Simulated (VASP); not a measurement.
LaP

```
La P
1.0
     3.03744    0.00000   -3.03744
    -3.03744    3.03744    0.00000
     6.23041    6.23041    6.23041
La P
3 3
Direct
  0.00000 0.00000 0.00000
  0.66667 0.33333 0.33333
  0.33333 0.66667 0.66667
  0.33333 0.66667 0.16667
  0.00000 0.00000 0.50000
  0.66667 0.33333 0.83333
```

Space group R-3m; started from the rocksalt prototype, which need not be the ambient phase; changed on purpose from its base cell (shear 111 strain +2.6%); computed pressure about −2 GPa in this cell.

Computed with DFT, r2SCAN, plane waves, PAW (VASP).

In a PAW calculation such maps are meaningful between the atoms, not at the nuclei.

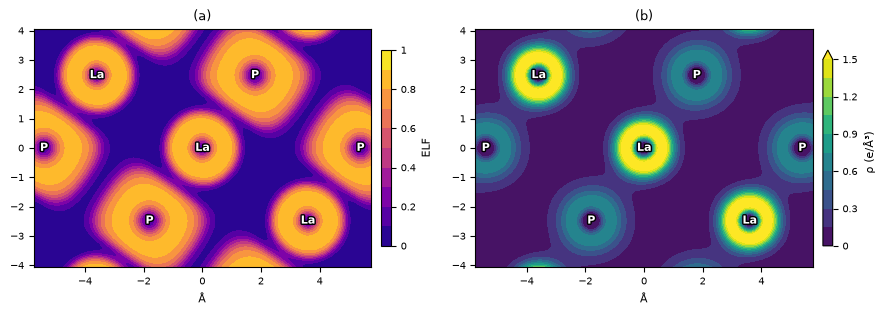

Figure 1. (a) ELF; (b) valence charge density (pseudo) on the (110) plane of the conventional cell.

Interpret the plot.

The plane passes through La and P nuclei. La–P (3.06 Å): ρ is about 0.22 e/Å³ halfway; the ELF peaks at about 0.85 in the valence shell of P, 0.9 Å from its nucleus, and drops to about 0.20 between the two atoms. Between the atoms the lowest density in this plane is 0.03 e/Å³. The features right at La lie inside the PAW spheres, where the map follows smoothed inner orbitals and isn't to be read closely.

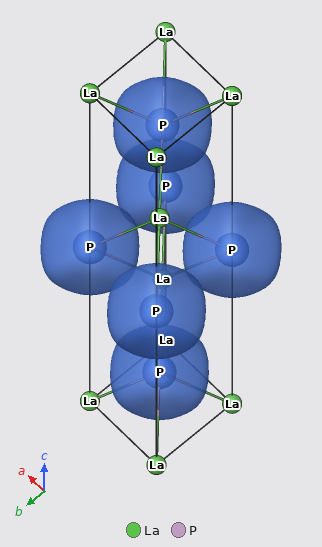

Figure 2. Isosurface of the electron localisation function at 0.65 (blue), seen at an oblique angle. Only the valence region is drawn (cores and ρ < 0.01 e/Å³ removed). Sticks mark near contacts.

Where are the electrons localised?

At this value the surface marks out three regions wrapped around P (the valence shell of each), counted in one cell of 6 atoms. Regions shared between cells count once.

The r2SCAN single point behind this (2 atoms in its input) took 7.2 min of wall time on one MPI rank of Intel Xeon Platinum 8488C. Launch command: `mpirun -np 1 vasp_std`. The host was shared, so the time is rough.
